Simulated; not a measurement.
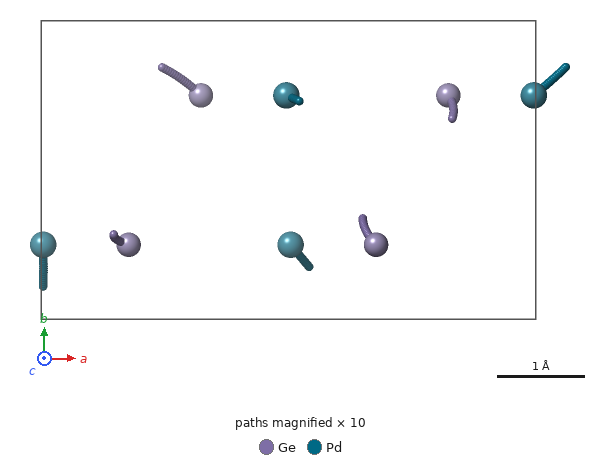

Molecular dynamics of an 8-atom cell of GePd, 20 fs long. Dots mark each atom's position at evenly spaced times, in the colour of its element; spheres stand at the starting positions. The excursions are magnified 10 times. Seen along the c axis in the simulation cell.

The calculation used DFT, PAW plane waves, LDA. Set-up: plane-wave cutoff 420 eV; k-point mesh 3 × 4 × 3; Fermi-Dirac smearing 0.05 eV; Nosé-Hoover thermostat (NVT); set temperature 300 K; time step 1 fs.

> Describe the motion.

In the second half of the run the atoms are, in the root-mean-square, this far from where they began (common drift taken out): Pd 0.04 Å, Ge 0.04 Å. The run lasts only 20 fs, too short to tell vibration from diffusion.

Limits of the set-up: the k-point mesh is coarse for a cell with partly filled bands.

Cost: 120 s on 2 threads of Arm Neoverse V1, on a shared host, peak memory 0.53 GiB.
